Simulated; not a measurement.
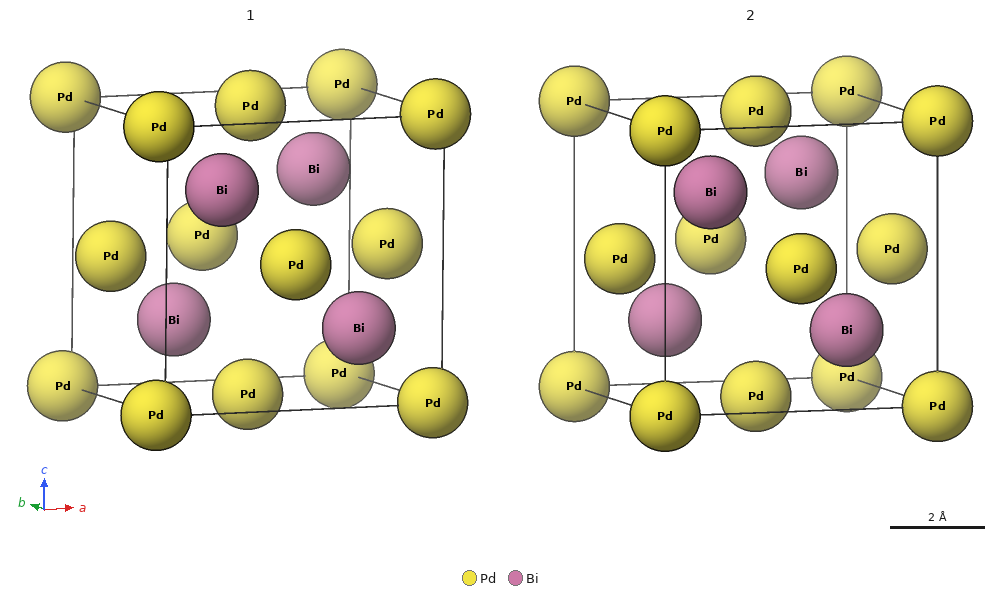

Two geometries of solid BiPd (built on the zincblende type): one is the relaxed structure, the other was perturbed away from it. A spheres-only model of the conventional cell (4 times the calculation's cell), seen slightly off an axis. Lengths and directions refer to the drawn axes.

Theory: DFT r2SCAN, scalar-relativistic, plane waves, PAW. Set-up: plane-wave cutoff 500 eV; k-point mesh 10 × 10 × 10; occupations gaussian; smearing width 0.05 eV; no spin polarisation.

Question: Which one is perturbed?

Answer: Structure 1 is the perturbed one. The cell is strained by +2.6 % along [1 −1 1], +1.7 % along [1 2 1], +0.3 % along [1 0 −1] (volume +4.7 %) and atoms are displaced by 0.20 Å relative to the cell: Bi 0.20 Å roughly along +a, Pd 0.20 Å roughly along −a. No relaxation follows. Near-neighbour distances before and after: Bi–Pd 2.663 → 2.426 to 2.977 Å. The space group (tolerance 0.01 Å) goes from F-43m (No. 216) to P1 (No. 1). The energy rises by 263 meV per atom. The pressure goes from 0.0 to 1.8 GPa. The principal stresses (compression positive) are 14.6 GPa along [−1 3 3], −2.3 GPa roughly along a, −6.8 GPa along [0 1 −1]. The largest forces, 2.7 eV/Å, act on Pd and Bi; on the Bi atom it points along [−3 1 1]. The forces mostly point back along the displacements (cosine −0.94).

Time and hardware: of two timed runs behind this (r2SCAN single point; inputs of 2 atoms), the shorter took 5.5 s of wall time and the longer 61 s, on 2 threads of Arm Neoverse V2. Launch command: `dft run input.yaml --threads 2 --pin off --max-ram 2662MiB --backend cpu --events-out ev --progress --plain --runs-dir out`. The hosts were shared with other jobs. The program was a development build.
